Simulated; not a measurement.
# Two runs on GaO

System: GaO (P6₃/mmc, 8 atoms in the cell).
Method of the first run: DFT PBEsol, scalar-relativistic, plane waves, PAW, no spin polarisation.

Text and figures count atoms from 1; the logs count them from 0 in places.

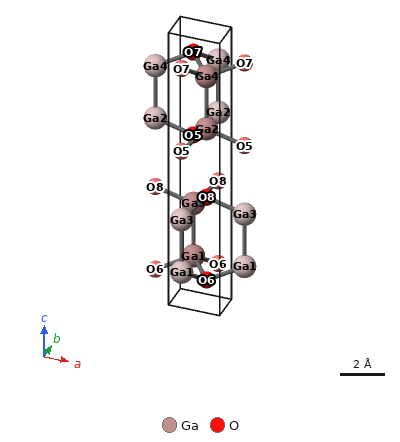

The structure as given in the input (ball-and-stick view of the cell of the calculation, seen slightly off an axis; neighbours outside the cell are drawn fainter; atoms are numbered from 1 in the order of the input). An atom can appear more than once, as a periodic image. Near neighbours in the periodic cell (some may lie outside the picture): Ga has 1 Ga at 2.48 Å and 3 O at 1.91 Å; O has 3 Ga at 1.91 Å.

The input, the first run:
```yaml
crystal:
  lattice:
    - [3.0699135487, 0.0, 0.0]
    - [-1.5349567743, 2.6586231206, 0.0]
    - [0.0, 0.0, 12.8821366069]
  atoms:
    - { symbol: Ga, position: [0.3333333333, 0.6666666667, 0.1539264505] }
    - { symbol: Ga, position: [0.6666666667, 0.3333333333, 0.6539264505] }
    - { symbol: Ga, position: [0.3333333333, 0.6666666667, 0.3460735495] }
    - { symbol: Ga, position: [0.6666666667, 0.3333333333, 0.8460735495] }
    - { symbol: O, position: [0.3333333333, 0.6666666667, 0.5980697903] }
    - { symbol: O, position: [0.6666666667, 0.3333333333, 0.0980697903] }
    - { symbol: O, position: [0.3333333333, 0.6666666667, 0.9019302097] }
    - { symbol: O, position: [0.6666666667, 0.3333333333, 0.4019302097] }
basis:
  ecutwfc: 420
kpoints:
  mp_grid: { grid: [12, 12, 2] }
hamiltonian:
  xc: pbesol
scf:
  occupations: { method: fixed }
output:
  forces: true
  stress: true
  eigenvalues: true
  write_density: true
  write_potential: true
  elf: true
  volumetric_format: npy
relax:
  adjacent_minimum: "off"
  f_tol: 0.001
  max_steps: 60
  cell: { stress_tol: 0.01 }
```

Launched with:
```bash
dft run input.yaml --threads 4 --pin off --max-ram 12288MiB --backend cpu --events-out ev --progress --plain --runs-dir out
```

Hardware: 4 threads of Intel Xeon @ 2.50GHz (Skylake/Cascade Lake), 189 GiB of memory available, shared host.

Output, shortened to warnings, some set-up lines, iterations and results (the first run):
```
Basis set: ecut = 420 eV, 2047 PW (Γ), exchange–correlation on 48×48×180 points (8 copies of the dense FFT grid, shifted against one another)
Symmetry: 24 space group operations
k-points: 38 of 288
Initial density: superposition of atomic densities (neutral atoms: chi_scale 0, normalization atom), corrected by the library's trained network
[...]
SCF iter   1: F=—  HF=-17218.019356 eV  |F-HF|=—  |Δ(HF+E_count)|=         —  Δρ=2.07e-2  dr2=4.93e-1  ethr=1.77e-3  ⟨swp⟩=5.0  Hψ=5509  notcnv=0  defer=226
SCF iter   2: F=—  HF=-17217.911465 eV  |F-HF|=—  |Δ(HF+E_count)|=   1.08e-1  Δρ=5.44e-3  dr2=1.61e-2  ethr=6.49e-4  ⟨swp⟩=2.1  Hψ=2529  notcnv=0  defer=226
SCF iter   3: F=—  HF=-17217.907484 eV  |F-HF|=—  |Δ(HF+E_count)|=   3.98e-3  Δρ=1.79e-3  dr2=4.45e-3  ethr=2.12e-5  ⟨swp⟩=2.1  Hψ=2360  notcnv=0  defer=228
SCF iter   4: F=—  HF=-17217.906579 eV  |F-HF|=—  |Δ(HF+E_count)|=   9.06e-4  Δρ=6.87e-4  dr2=5.41e-4  ethr=5.86e-6  ⟨swp⟩=3.0  Hψ=3126  notcnv=0  defer=228
SCF iter   5: F=—  HF=-17217.906264 eV  |F-HF|=—  |Δ(HF+E_count)|=   3.15e-4  Δρ=2.33e-4  dr2=5.87e-5  ethr=7.11e-7  ⟨swp⟩=2.0  Hψ=2930  notcnv=0  defer=213
[... 22 lines ...]
SCF iter   3: F=—  HF=-17217.906297 eV  |F-HF|=—  |Δ(HF+E_count)|=   3.08e-9  Δρ=1.66e-6  dr2=4.05e-10  ethr=4.39e-12  ⟨swp⟩=2.0  Hψ=2097  notcnv=0  defer=173
SCF iter   4: F=—  HF=-17217.906297 eV  |F-HF|=—  |Δ(HF+E_count)|=  9.17e-10  Δρ=1.30e-7  dr2=1.64e-11  ethr=1.00e-12  ⟨swp⟩=2.3  Hψ=2377  notcnv=0  defer=173
SCF iter   5: F=-17217.906297 eV  HF=-17217.906297 eV  |F-HF|=0.00e0  |Δ(HF+E_count)|=  3.64e-12  Δρ=4.99e-8  dr2=3.03e-12  ethr=1.00e-12  ⟨swp⟩=11.4  Hψ=9604  notcnv=0
SCF 4 converged in 5 iterations: F = -17217.906297 eV  dr2 = 3.03e-12
relax step   4: F+E_penalty+E_count = -17217.90629709 eV  Δ(F+E_penalty+E_count) = +2.724e-4 eV  max|allowed force component| = 8.858e-4 eV/Å  Δτ_max = 0.0000 Å  P = -0.004 …
basis re-selected at this cell: Δ(F+E_penalty+E_count) = +2.724e-4 eV, ΔP = -0.004 GPa vs the last step (what re-selecting the basis moved, of the pressure what is left beyond the Pulay correction that the steps carried, after the strain that the cell walked since its last selection, with what the …
SCF converged after 5 iterations
Free energy (F): -17217.906297 eV
Harris-Foulkes:  -17217.906297 eV  (|F-HF|=0.00e0)
Internal energy: -17217.906297 eV  (E = F + TS)
E sigma→0 (E₀):  -17217.906297 eV
Fermi energy:    7.377225 eV
--- Per-component energies (eV) ---
  E_band       = -231.512386
  E_kinetic    = 1161.013342
  E_local      = -9253.087899  (includes V_loc(G=0)·N_el)
  E_nonlocal   = 1911.414147
  E_hartree    = 4181.853922
  E_xc         = -562.020798
  E_vxc        = -602.422359  (∫ρ·V_xc dr)
  E_paw        = -8421.734115  (= ΣΔE_a)
  E_vpaw       = -1812.146556  (= ΣTr[D̂ρ^β])
  E_aug_tail   = 0.009182  (compensation charges beyond the density's cutoff)
  E_ewald      = -6238.947142
  E_core_change = 3.593063  (= ΣΔE_core)
  E_smearing   = -0.000000  (= −TS)
  E_closure    = -0.000000  (closes the sum)
  Σ components = -17217.906297   (vs F -17217.906297, Δ=0.00e0)
--- Forces (eV/Å), atoms counted from 1 ---
  atom   1  Ga     0.00000000    -0.00000000    -0.00088580
  atom   2  Ga    -0.00000000     0.00000000    -0.00088580
  atom   3  Ga     0.00000000    -0.00000000     0.00088580
  atom   4  Ga    -0.00000000     0.00000000     0.00088580
  atom   5  O     -0.00000000     0.00000000     0.00062537
  atom   6  O     -0.00000000    -0.00000000     0.00062537
  atom   7  O     -0.00000000     0.00000000    -0.00062537
  atom   8  O      0.00000000    -0.00000000    -0.00062537
  max |Σ_I F_I| component: 4.16e-17 eV/Å
--- Stress (GPa, compression-positive) ---
       -0.000730       0.000000       0.000000
       -0.000000      -0.000730       0.000000
        0.000000       0.000000      -0.009386
  P = ⅓ Tr σ = -0.0036 GPa (-0.036 kbar)
--- Relaxed structure (3 steps of the walk, 3 accepted, 1 SCFs on fresh bases) ---
  F+E_penalty+E_count = -17217.90629709 eV   max|allowed force component| = 8.858e-4 eV/Å   (the final SCF, on the basis selected at the relaxed cell)
  cell:  # Å, volume = 105.0527 Å³
    - [3.069822914677412, -2.8866699791822186e-11, 0.0]
[...]
```

The input of the second run differs as follows (lines with − go, lines with + come):
```diff
-  occupations: { method: fixed }
+  occupations: { method: cold, width: 0.3 }
-  write_density: true
-  write_potential: true
-  elf: true
-  volumetric_format: npy
```

Predict how the results change.

The energy doesn't change within 0.01 meV per atom. On the same kind of shared host the second run took about 1.5 times as long.

Output, shortened to warnings, some set-up lines, iterations and results (the second run):
```
Basis set: ecut = 420 eV, 2047 PW (Γ), exchange–correlation on 48×48×180 points (8 copies of the dense FFT grid, shifted against one another)
Symmetry: 24 space group operations
k-points: 38 of 288
Initial density: superposition of atomic densities (neutral atoms: chi_scale 0, normalization atom), corrected by the library's trained network
[...]
SCF iter   1: F=—  HF=-17218.001690 eV  |F-HF|=—  |Δ(HF+E_count)|=         —  Δρ=2.07e-2  dr2=4.93e-1  ethr=1.77e-3  ⟨swp⟩=5.4  Hψ=6005  notcnv=0
SCF iter   2: F=—  HF=-17217.903847 eV  |F-HF|=—  |Δ(HF+E_count)|=   1.08e-1  S|Δr|=   1.34e-2  Δρ=5.44e-3  dr2=1.60e-2  ethr=6.49e-4  ⟨swp⟩=2.0  Hψ=2586  notcnv=0  defer=48
SCF iter   3: F=—  HF=-17217.898893 eV  |F-HF|=—  |Δ(HF+E_count)|=   3.95e-3  S|Δr|=   1.35e-3  Δρ=1.79e-3  dr2=4.45e-3  ethr=2.11e-5  ⟨swp⟩=2.1  Hψ=2292  notcnv=0  defer=48
SCF iter   4: F=—  HF=-17217.897843 eV  |F-HF|=—  |Δ(HF+E_count)|=   9.00e-4  S|Δr|=   2.00e-4  Δρ=6.88e-4  dr2=5.44e-4  ethr=5.85e-6  ⟨swp⟩=3.0  Hψ=3057  notcnv=0  defer=48
SCF iter   5: F=—  HF=-17217.897433 eV  |F-HF|=—  |Δ(HF+E_count)|=   3.16e-4  S|Δr|=   1.29e-4  Δρ=2.35e-4  dr2=5.94e-5  ethr=7.16e-7  ⟨swp⟩=2.0  Hψ=2865  notcnv=0  defer=48
[... 44 lines ...]
SCF iter  12: F=—  HF=-17217.906296 eV  |F-HF|=—  |Δ(HF+E_count)|=  4.29e-10  S|Δr|=  1.56e-11  Δρ=5.89e-7  dr2=3.27e-10  ethr=1.00e-12  ⟨swp⟩=2.0  Hψ=3035  notcnv=0
SCF iter  13: F=—  HF=-17217.906296 eV  |F-HF|=—  |Δ(HF+E_count)|=  1.46e-11  S|Δr|=  7.12e-11  Δρ=1.54e-7  dr2=2.69e-11  ethr=1.00e-12  ⟨swp⟩=2.2  Hψ=2401  notcnv=0
SCF iter  14: F=-17217.906296 eV  HF=-17217.906296 eV  |F-HF|=7.28e-12  |Δ(HF+E_count)|=  2.18e-11  S|Δr|=  3.29e-11  Δρ=4.51e-8  dr2=2.50e-12  ethr=1.00e-12  ⟨swp⟩=4.3  …
SCF 4 converged in 14 iterations: F = -17217.906296 eV  dr2 = 2.50e-12
relax step   4: F+E_penalty+E_count = -17217.90629700 eV  Δ(F+E_penalty+E_count) = +2.724e-4 eV  max|allowed force component| = 8.975e-4 eV/Å  Δτ_max = 0.0000 Å  P = -0.004 …
basis re-selected at this cell: Δ(F+E_penalty+E_count) = +2.724e-4 eV, ΔP = -0.004 GPa vs the last step (what re-selecting the basis moved, of the pressure what is left beyond the Pulay correction that the steps carried, after the strain that the cell walked since its last selection, with what the …
SCF converged after 14 iterations
Stability not checked: this state was not tested for a lower state beside it, because cold or Methfessel-Paxton smearing, or corrected tetrahedra, fill the levels in a way that the test cannot read (fill_not_monotonic; see scf.lower_state_search)
Free energy (F): -17217.906296 eV
F+E_penalty+E_count: -17217.906297 eV  (lagrangian_ev)
Harris-Foulkes:  -17217.906296 eV  (|F-HF|=7.28e-12)
Internal energy: -17217.906296 eV  (E = F + TS)
E sigma→0 (E₀):  -17217.906296 eV
Entropy (-TS):   0.000000 eV (0.000 meV/atom)
Fermi energy:    8.067966 eV
Smearing:        width narrowed from 0.3000 eV (input) to 0.1560 eV after iteration 7, whose occupations did not sum to the number of electrons (Fermi level in a gap)
Step filling:    the computed levels leave a gap of 1.1013 eV = 7.1 smearing widths at the electron count; against every level under it full and every level over it empty, smearing changes F+E_penalty+E_count by -2.08e-7 meV and its σ→0 estimate by -3.61e-6 meV
--- Per-component energies (eV) ---
  E_band       = -231.512520
  E_kinetic    = 1161.013373
  E_local      = -9253.092733  (includes V_loc(G=0)·N_el)
  E_nonlocal   = 1911.414144
  E_hartree    = 4181.856139
  E_xc         = -562.020817
  E_vxc        = -602.422383  (∫ρ·V_xc dr)
  E_paw        = -8421.734118  (= ΣΔE_a)
  E_vpaw       = -1812.146508  (= ΣTr[D̂ρ^β])
  E_aug_tail   = 0.009182  (compensation charges beyond the density's cutoff)
  E_ewald      = -6238.944530
  E_core_change = 3.593063  (= ΣΔE_core)
  E_smearing   = 0.000000  (= −TS)
  E_closure    = 0.000000  (closes the sum)
  E_count      = -0.000001  (occupations off the electron count; not in F)
  Σ components = -17217.906296   (vs F -17217.906296, Δ=0.00e0)
--- Forces (eV/Å), atoms counted from 1 ---
  atom   1  Ga     0.00000000    -0.00000000    -0.00089754
  atom   2  Ga     0.00000000     0.00000000    -0.00089754
  atom   3  Ga    -0.00000000    -0.00000000     0.00089754
  atom   4  Ga     0.00000000     0.00000000     0.00089754
[...]
```

The two runs side by side:

| quantity | the first run | the second run |
| --- | --- | --- |
| outcome | converged | converged |
| free energy per atom (eV) | −2152.2383 | −2152.2383 |
| gap on the mesh (eV) | 1.10 | 1.10 |
| pressure (GPa) | 0.00 | 0.00 |
| largest force (eV/Å) | 0.001 | 0.001 |
| SCF iterations | 24 | – |
| irreducible k-points | 38 | 38 |
| wall time (shared host) | 24 s | 35 s |

For the second run: These settings are looser than, or depart from, a standard set-up, so the numbers are not reference values for this system. The mesh needn't hold the band edges, so the true gap of this method can differ.
